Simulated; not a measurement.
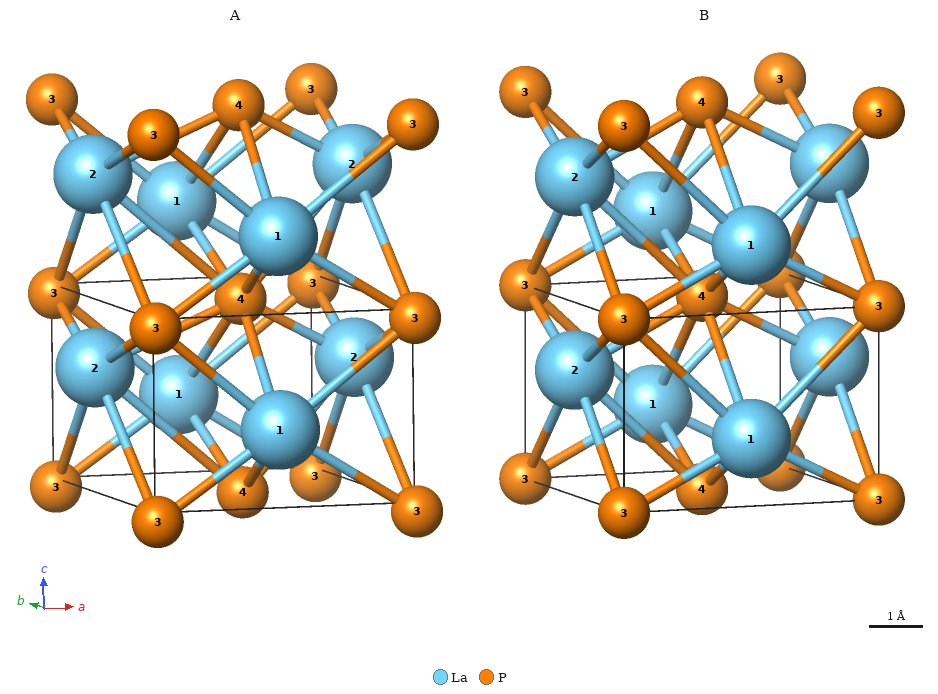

Two geometries of a crystal of LaP (built on the PbO type): one is the relaxed structure, the other was perturbed away from it. The picture is a ball-and-stick view of the cell of the calculation, repeated 1 × 1 × 2 with one cell outlined, seen slightly off an axis.

Computed with DFT PBE, scalar-relativistic, plane waves, PAW. Set-up: plane-wave cutoff 420 eV; k-point mesh 8 × 8 × 10; occupations gaussian; smearing width 0.05 eV; no spin polarisation.

Question: Which is the distorted one, and what does the distortion cost?

Answer: Structure A is the perturbed one. The cell is strained by +2.5 % along [3 −2 −2], −0.4 % roughly along [1 0 2], none along the third axis (volume +2.0 %) and atoms are displaced by up to 0.23 Å (root mean square over those that move 0.19 Å) relative to the cell: La1 0.23 Å roughly along [−1 −1 3], P4 0.19 Å along [2 0 −1]. No relaxation follows. Some distances before and after: La–P 2.915 → 2.665 to 3.269 Å, La–P 3.559 → 3.277 to 3.905 Å. The space group (tolerance 0.01 Å) goes from P4/nmm (No. 129) to P1 (No. 1). Energy change: +98.1 meV per atom. The pressure goes from 0.0 to −0.1 GPa. The principal stresses (compression positive) are 1.9 GPa along [3 1 −3], 1.0 GPa roughly along [0 1 1], −3.1 GPa roughly along [2 −2 3]. The largest force is 1.5 eV/Å, on P4, roughly along [−3 0 2]. The forces mostly point back along the displacements (cosine −0.85).

Wall times with 4 atoms in the input: PBE cell relaxation, 28 s; PBE single point, 32 s. They ran on 2 threads of Arm Neoverse V2. Launch command: `dft run input.yaml --threads 2 --pin off --max-ram 2662MiB --backend cpu --events-out ev --progress --plain --runs-dir out`. The times give a sense of scale, and aren't a controlled comparison. The hosts were shared, so the times are rough. The program was a development build.
